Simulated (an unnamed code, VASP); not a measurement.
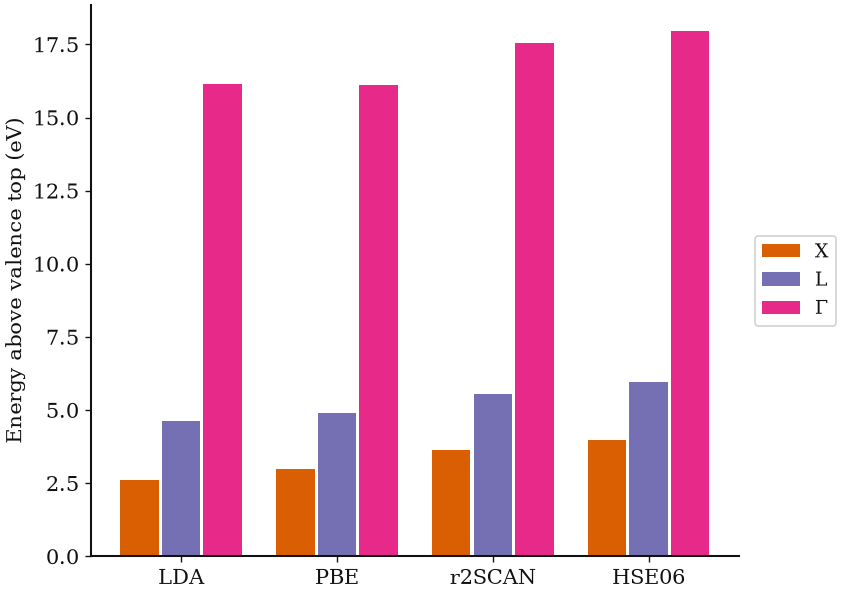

Lowest conduction level at each named k point, counted from the valence-band top at X, by several methods on one cell of rocksalt LiH, space group Fm-3m (No. 225), 2 atoms in the primitive cell, relaxed with r2SCAN; cubic a = 4.006 Å. All runs are without spin-orbit coupling and carry no moments.

| method | program | X (eV) | L (eV) | Γ (eV) |
| --- | --- | --- | --- | --- |
| LDA | VASP | 2.60 | 4.64 | 16.15 |
| PBE | unnamed code | 2.98 | 4.91 | 16.11 |
| r2SCAN | unnamed code | 3.63 | 5.54 | 17.54 |
| HSE06 | unnamed code | 3.97 | 5.95 | 17.95 |

What does PBE0 give? It was run as: PBE0, unnamed-code PAW set, 8×8×8 k mesh, 420 eV cutoff, fixed occupations (unnamed code).

PBE0 keeps the long-range exact exchange that HSE06 screens off, so it lies above HSE06, here by 0.69 eV at X. PBE0 gives 4.66 eV at X, 6.67 eV at L and 18.70 eV at Γ, which is +1.68 eV from PBE at X.

Does PBE0 shift these levels rigidly from PBE?

The shifts are +1.68 eV at X, +1.76 eV at L and +2.59 eV at Γ, and at points that aren't plotted +1.83 eV (W): over the named points that both runs hold, a spread of 0.91 eV on a mean of 1.96 eV, so one shift doesn't describe them.

How do the methods rank at X?

From low to high: LDA 2.60, PBE 2.98, r2SCAN 3.63, HSE06 3.97, PBE0 4.66 eV.

Settings. LDA: VASP PAW recommended LDA set, 10×10×10 k mesh, 520 eV cutoff, Gaussian smearing of 0.01 eV (VASP). PBE: unnamed-code PAW set, 10×10×10 k mesh, 420 eV cutoff, Fermi-Dirac smearing of 0.02 eV (unnamed code). r2SCAN: unnamed-code PAW set, 10×10×10 k mesh, 500 eV cutoff, fixed occupations (unnamed code). HSE06: unnamed-code PAW set, 8×8×8 k mesh, 420 eV cutoff, fixed occupations (unnamed code).

These are five of the 11 methods that were run on this cell. The runs come from different programs and meshes, which adds differences of its own. LDA, GGA and most meta-GGA functionals understate gaps. r2SCAN, HSE06 and PBE0: the PAW data sets were made with another functional. HSE06 and PBE0: the k mesh is thin for exact exchange.

Wall times: PBE single point in the unnamed code, 0.35 s on 4 threads; r2SCAN single point in the unnamed code, 0.63 s on 4 threads; HSE06 single point in the unnamed code, 8.7 s on 4 threads; PBE0 single point in the unnamed code, 15 s on 2 threads. They ran on Arm Neoverse V1 or Intel Xeon 6975P-C. Each time covers all that its run computed. The hosts were shared, and the unnamed code was a development build.
